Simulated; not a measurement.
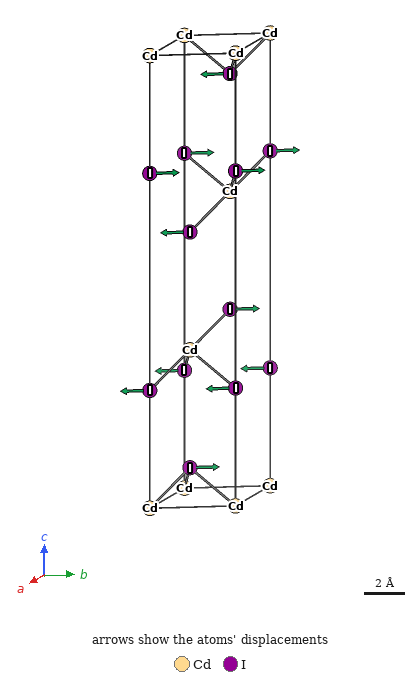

Phonons of a crystal of CdI2 (a generated structure), space group R-3m (No. 166), at the zone centre. The optical levels lie at 45 (×2), 74 (×2), 98, 130 cm⁻¹. One mode is drawn. The green arrows give the relative displacements of the atoms. The picture is a ball-and-stick view of the conventional cell (3 times the calculation's cell), seen slightly off an axis. Lengths and directions refer to the drawn axes.

All numbers below come from DFT PBE, scalar-relativistic, plane waves, PAW. Set-up: plane-wave cutoff 420 eV; k-point mesh 6 × 6 × 6; occupations fixed; no spin polarisation.

Frequencies are those without the non-analytic (LO–TO) term.

> Which of these frequencies is the drawn mode's?

The level at 45 cm⁻¹. This is the E_g mode (doubly degenerate; one member of the set is drawn), the lowest optical level, Raman-active by symmetry. The Cd atoms stay at rest; atoms of one kind move against one another, with no net shift of their sublattice.

Run time: the PBE phonon run behind this needed 15 min on one thread of Intel Xeon Platinum 8488C (Sapphire Rapids), with a peak memory of 1.7 GiB. The host was shared, so the time is rough. The program was a development build.
